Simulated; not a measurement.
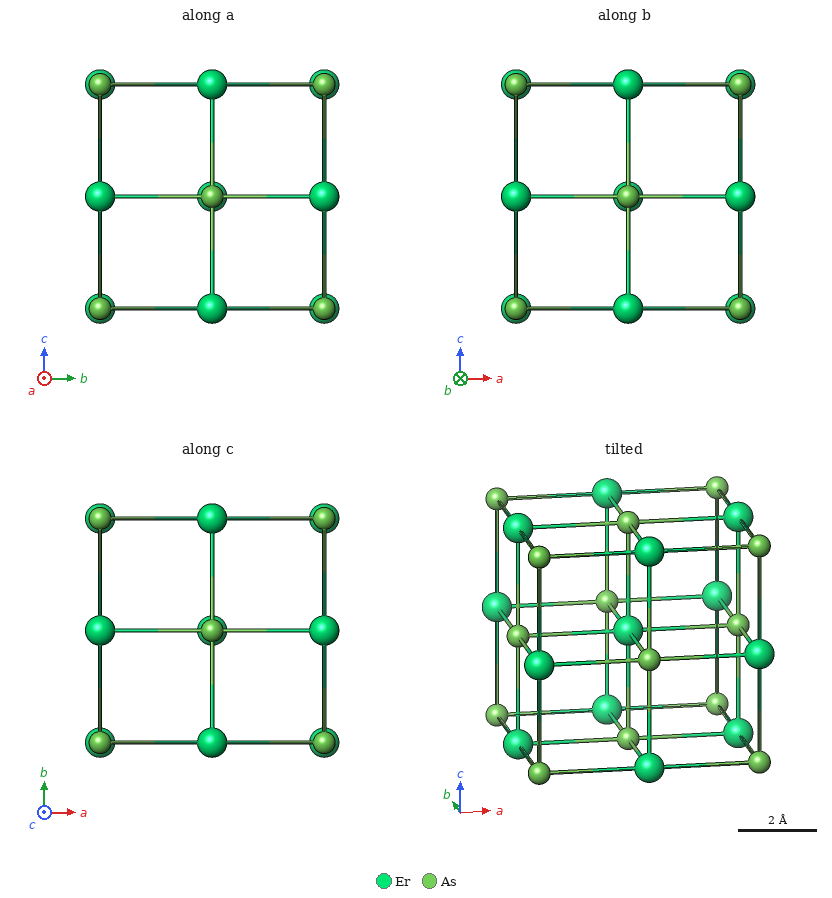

The structure above is drawn in ball-and-stick style and viewed along the a axis, along the b axis, along the c axis and slightly off an axis. Atoms at the boundary of the conventional unit cell (the box) are drawn once for each face, edge or corner they touch.

Lattice parameters: a = 5.8112 Å, b = 5.8112 Å, c = 5.8112 Å, α = 90.000°, β = 90.000°, γ = 90.000°.

Transcribe the picture into a CIF with its space group and independent sites.

```cif
data_structure
_symmetry_space_group_name_H-M 'F m -3 m'
_symmetry_Int_Tables_number 225
_cell_length_a 5.8112
_cell_length_b 5.8112
_cell_length_c 5.8112
_cell_angle_alpha 90.000
_cell_angle_beta 90.000
_cell_angle_gamma 90.000
_cell_volume 196.25
loop_
_atom_site_label
_atom_site_type_symbol
_atom_site_symmetry_multiplicity
_atom_site_Wyckoff_symbol
_atom_site_fract_x
_atom_site_fract_y
_atom_site_fract_z
_atom_site_occupancy
Er1 Er 4 b 0.5000 0.0000 0.0000 1
As1 As 4 a 0.0000 0.0000 0.0000 1
```

The structure was taken from a structure type known for this compound. Earlier steps of the study, as a rule a relaxation of our own, may have changed the cell and positions, so they can lie some per cent off the listed ones. A calculation with the program used it as input.

The run behind this (2 atoms in its input, 2 SCF iterations) took 59 s of wall time on 4 threads of Arm Neoverse V1, with a peak memory of 1.3 GiB. Command: `dft run input.yaml --threads 4 --pin off --max-ram 7168MiB --backend cpu --events-out ev --progress --plain --runs-dir out`. The host was shared with other jobs. The program was a development build.
